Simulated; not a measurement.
Run report: Al, single-point calculation

- system: Al (2 atoms in the cell)
- method: DFT, LDA (PW92), plane waves (420 eV) with PAW, scalar-relativistic, no spin polarisation

It belongs to a series of runs on one base structure; here: volume × 0.92.

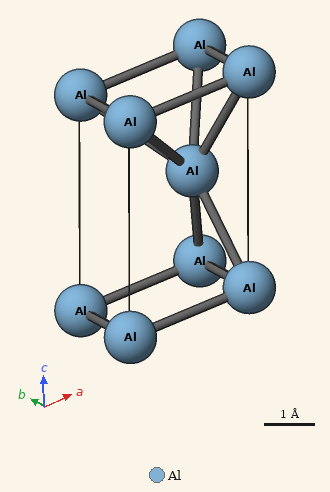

**Figure 1.** The structure as given in the input (ball-and-stick view of the reduced cell, seen slightly off an axis).

Summary

| quantity | value |
| --- | --- |
| outcome | converged |
| space group (tolerance 0.01 Å) | C2/c (15) |
| electrons treated | 6 |
| free energy | −1025.5332 eV |
| Fermi energy | 8.262 eV |
| pressure | 7.60 GPa |
| hardware | 2 threads of an Arm (aarch64) CPU, shared host |
| wall time | 6.3 s (CPU time 12 s) |
| peak memory | 0.52 GiB |

Notes

Warnings of the run: the PAW datasets were made with another functional. The cell is under a pressure of 7.6 GPa at this level, so it is not at its volume of zero pressure.

Input
```yaml
crystal:
  lattice:
    - [-3.1643211438, 2.7725037496, 1.3154737465]
    - [2.7725037496, -3.1643211438, 1.3154737465]
    - [2.2993612592, 2.2993612592, -2.0330880218]
  atoms:
    - { symbol: Al, position: [0.9895142962, 0.0104857038, 0.0] }
    - { symbol: Al, position: [0.7604857038, 0.2395142962, 0.5] }
hamiltonian:
  xc: lda
  pseudopotentials:
    kind: paw
    paw:
      Al: "pseudopotentials/Al.paw"
basis:
  ecutwfc: 420
  fft_grid_basis: typed
kpoints:
  mp_grid: { grid: [18, 18, 12], shift: [0, 0, 0] }
magnetization:
  spin_polarized: false
scf:
  occupations: { method: fermi_dirac, width: 0.1 }
  lower_state_search: "off"
output:
  stress: true
```

Log
```
Warning: [file] the record states the generating functional pbe (its physics header spells it `PBE`), which answers neither for hamiltonian.xc's functional nor for the lda family's — results may be inconsistent (PPs are generated against a specific XC)
Engine: dft, aarch64-unknown-linux-gnu
Pseudopotentials: kind: paw
Pseudopotential: Al, paw, valence charge 3, recommended cutoff 420 eV (normal), [file]
Functional definition: SPW92
  exchange = slater_x
  correlation = pw_c
Crystal: 2 atoms, lattice volume = 31.186 Å³
Basis set: ecut = 420 eV, 623 PW (Γ)
Bands: 7, of which v1, the nominal top of the filled ones, is band 3 counted from 1 (2 counted from 0)
Symmetry: 4 space group operations
Space group: C2/c (ITA 15), of the structure as read, at distance tolerance 3.1e-5 Å
k-points: 1037 of 3888
Non-local potential: Al, projectors of the file, l = 0: 2, l = 1: 2, l = 2: 1
PAW form: soft (Blöchl's): semilocal exchange-correlation on the pseudo side does not see the compensation charge
PAW frozen core: Al, regenerated for the run's functional, and the local potential with it (the file was generated under x = pbe(κ = 0.804, μ = 0.2195149727645171), c = pbe(β = 0.06672455060314922))
PAW one-centre angular grid: Al, 110 points (default); XC on 64 Gauss nodes
Initial density: superposition of atomic densities (neutral atoms: chi_scale 0, normalization atom), corrected by the library's trained network
Initial wavefunctions: pseudopotential atomic-orbital guess
Functional: x = slater, c = lda
SCF iter   1: F=—  HF=-1025.535144 eV  |F-HF|=—  |Δ(HF+E_count)|=         —  Δρ=3.85e-3  dr2=4.67e-3  ethr=1.77e-3  ⟨swp⟩=5.1  Hψ=59510  notcnv=0
preconditioner: auto → none  [metal: Δε(μ)=0.005 eV  Ē_g=9.304 eV  σ=0.100 eV  W_gap=0.01  n_scr=2 (ndim 8)  ℏωp=16.3 eV  f_vac=0.000  D(μ)=0.75/eV (n_scr^D=2)  sad-step TF]
SCF iter   2: F=—  HF=-1025.533995 eV  |F-HF|=—  |Δ(HF+E_count)|=   1.15e-3  Δρ=2.38e-3  dr2=1.87e-3  ethr=7.78e-5  ⟨swp⟩=1.0  Hψ=15555  notcnv=0
SCF iter   3: F=—  HF=-1025.533204 eV  |F-HF|=—  |Δ(HF+E_count)|=   7.91e-4  Δρ=1.47e-4  dr2=1.20e-5  ethr=3.12e-5  ⟨swp⟩=2.0  Hψ=10370  notcnv=0
SCF iter   4: F=—  HF=-1025.533203 eV  |F-HF|=—  |Δ(HF+E_count)|=   1.51e-6  Δρ=1.08e-4  dr2=1.39e-5  ethr=2.01e-7  ⟨swp⟩=2.0  Hψ=9448  notcnv=0
iter 5 did not close the SCF: its close was put off for the readings that it lacked (scf_convergence_deferred on its scf_iter line)
SCF iter   5: F=-1025.533198 eV  HF=-1025.533198 eV  |F-HF|=2.44e-9  |Δ(HF+E_count)|=   4.55e-6  Δρ=5.10e-6  dr2=4.20e-9  ethr=2.01e-7  ⟨swp⟩=2.0  Hψ=9187  notcnv=0
SCF iter   6: F=-1025.533198 eV  HF=-1025.533198 eV  |F-HF|=7.37e-11  |Δ(HF+E_count)|=   6.11e-9  Δρ=9.72e-7  dr2=1.40e-10  ethr=6.99e-11  ⟨swp⟩=1.3  Hψ=21457  notcnv=0
SCF 1 converged in 6 iterations: F = -1025.533198 eV  dr2 = 1.40e-10
  greatest PAW one-centre occupation: 0.470 electrons in one spin orbital (limit 2), on the Al atom at site 1 (counted from 0), in its partial waves of l = 0
```

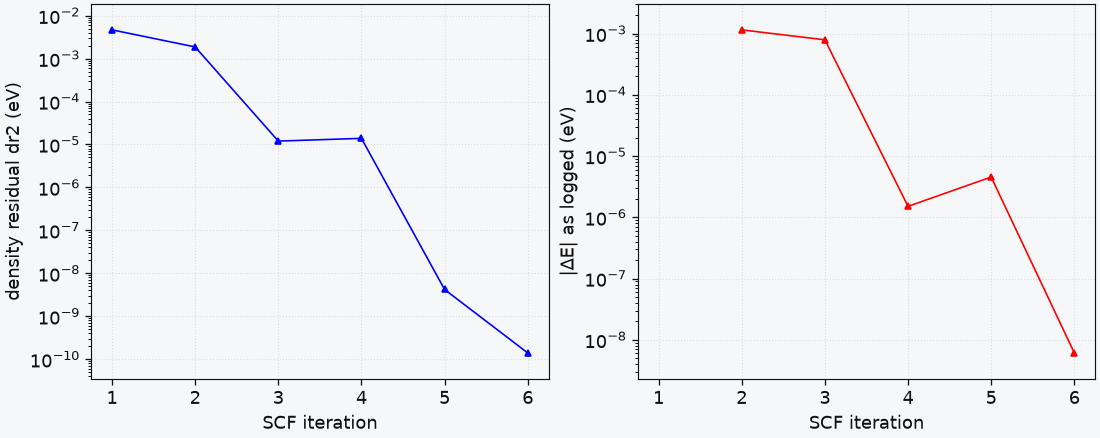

**Figure 2.** Convergence of the self-consistent field: density residual dr2 and size of the energy change against the SCF iteration. The residual falls almost steadily, with no more than small rises.

```
SCF converged after 6 iterations
Free energy (F): -1025.533198 eV
Harris-Foulkes:  -1025.533198 eV  (|F-HF|=7.37e-11)
Internal energy: -1025.508252 eV  (E = F + TS)
E sigma→0 (E₀):  -1025.520725 eV
Entropy (-TS):   -0.024946 eV (-12.473 meV/atom)
Fermi energy:    8.262248 eV
--- Per-component energies (eV) ---
  E_band       = 22.040187
  E_kinetic    = 48.242645
  E_local      = 17.621579  (includes V_loc(G=0)·N_el)
  E_nonlocal   = 22.912131
  E_hartree    = 0.757207
  E_xc         = -79.686373
  E_vxc        = -59.820624  (∫ρ·V_xc dr)
  E_paw        = -887.026750  (= ΣΔE_a)
  E_vpaw       = -8.429955  (= ΣTr[D̂ρ^β])
  E_aug_tail   = -0.000008  (compensation charges beyond the density's cutoff)
  E_ewald      = -148.440116
  E_core_change = 0.111433  (= ΣΔE_core)
  E_smearing   = -0.024946  (= −TS)
  E_closure    = 0.000000  (closes the sum)
  Σ components = -1025.533198   (vs F -1025.533198, Δ=0.00e0)
--- Stress (GPa, compression-positive) ---
        7.630018      -0.247321      -0.028689
       -0.247321       7.630018      -0.028689
       -0.028689      -0.028689       7.525691
  P = ⅓ Tr σ = 7.5952 GPa (75.952 kbar)
```
